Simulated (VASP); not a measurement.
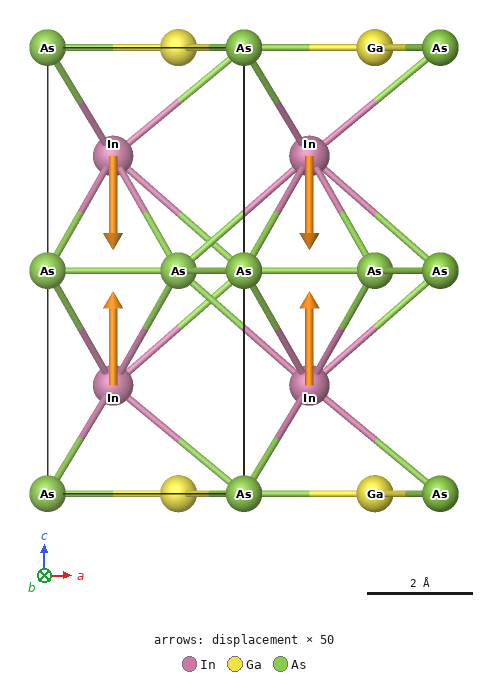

A relaxation of solid In2GaAs3 (a generated structure, set up in P-6m2). The starting structure is drawn; orange arrows show the displacements (the part carried along by the change of the cell is left out), magnified 50 times.

A ball-and-stick model of the cell of the calculation, repeated 2 × 1 × 1 with one cell outlined, seen along the b axis.

The run lets cell and atoms move.

Level of theory: Kohn-Sham DFT of a periodic cell, PBE, VASP PAW PBE potentials, recommended (VASP).

Input file:
```
SYSTEM = In2GaAs3
ALGO = Fast
EDIFF = 1E-4
EDIFFG = -0.08
ENCUT = 520
GGA = PE
IBRION = 2
ISIF = 3
ISMEAR = 0
LASPH = .TRUE.
LCHARG = .FALSE.
LREAL = .FALSE.
LWAVE = .FALSE.
NELM = 60
NSW = 24
PREC = Normal
SIGMA = 0.15
```

Run as
```bash
cat potpaw_PBE.64/In_d/POTCAR potpaw_PBE.64/Ga_d/POTCAR potpaw_PBE.64/As/POTCAR > POTCAR
mpirun -np 1 vasp_std > vasp.out
```

Q: Atoms of which element are displaced furthest, and by how much?

A: Indium: up to 0.036 Å, against 0.000 Å for arsenic.

Q: Describe the change and its energy.

A: After 8 geometry steps the energy has fallen by 0.253 eV per cell of the calculation. The largest force component goes from 0.17 to 0.077 eV/Å. The pressure goes from 5.44 to 0.26 GPa. The largest moves relative to the cell, 0.036 Å, are those of In atoms. As and Ga stay in place. Cell: a = b 4.339 → 4.514 Å (+4.0 %), c 8.536 → 8.630 Å (+1.1 %). Volume +9.4 %. Near-neighbour distances that change, for instance: As–In 3.252 → 3.367 Å, As–As 2.505 → 2.606 Å, As–Ga 2.505 → 2.606 Å, As–In 3.331 → 3.400 Å. The space group stays P-6m2 (No. 187). It ran on 1 thread of Intel(R) Xeon(R) Platinum 8488C (Sapphire Rapids) (shared host).

Run time: the PBE cell relaxation behind this (6 atoms in its input) took 1.7 min (wall time) on one MPI rank of Intel Xeon Platinum 8488C (Sapphire Rapids). The machine was shared, so the time is rough.
